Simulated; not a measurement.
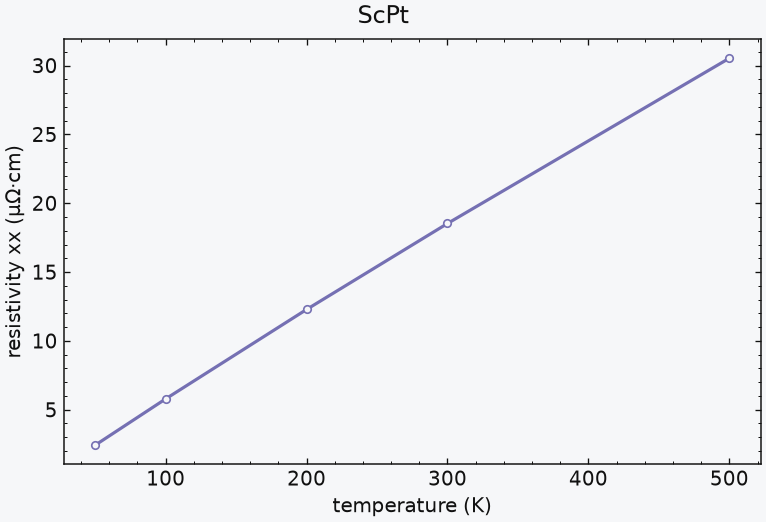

The picture above shows the resistivity xx against temperature for ScPt, space group Pm-3m (No. 221) (cell built by us, not taken from a database).

Cell as given: a = 3.305 Å, b = 3.305 Å, c = 3.305 Å, α = 90.00°, β = 90.00°, γ = 90.00°; 2 atoms.

Method: plane-wave density functional theory, PAW datasets, Methfessel-Paxton smearing 0.2 eV: resistivity and Hall coefficient from the Boltzmann equation with scattering by harmonic phonons alone, displaced supercell. Level: PBE, no spin polarisation.

```
    setting      value
    PAW set     soft_2
wave cutoff     420 eV
     k mesh   10×10×10
  supercell  (2, 2, 2)
  fine mesh   20×20×20
```

The resistivity zz equals the resistivity xx.

Question: Read off the course of the resistivity xx.

Answer: It rises from 2.4 μΩ·cm at temperature 50 K to 30.5 μΩ·cm at 500 K.

Question: What does the calculation give for the transport lambda xx?

Answer: 0.817.

Limits of the calculation: no spin-orbit coupling, which matters for these elements; not converged in the fine mesh; small supercell, couplings not converged in it.

The computed values:

| temperature (K) | resistivity xx (μΩ·cm) |
| --- | --- |
| 50 | 2.4 |
| 100 | 5.8 |
| 200 | 12.3 |
| 300 | 18.5 |
| 500 | 30.5 |

Cost: the PBE phonon run behind this took 47 s on 8 threads of Intel Xeon at 2.7 GHz, with a peak memory of 2.4 GiB. Launch command: `dft run input.yaml --threads 8 --pin off --max-ram 15360MiB --backend cpu --events-out ev --progress --plain --runs-dir out`. The host was shared with other jobs. The program was a development build.
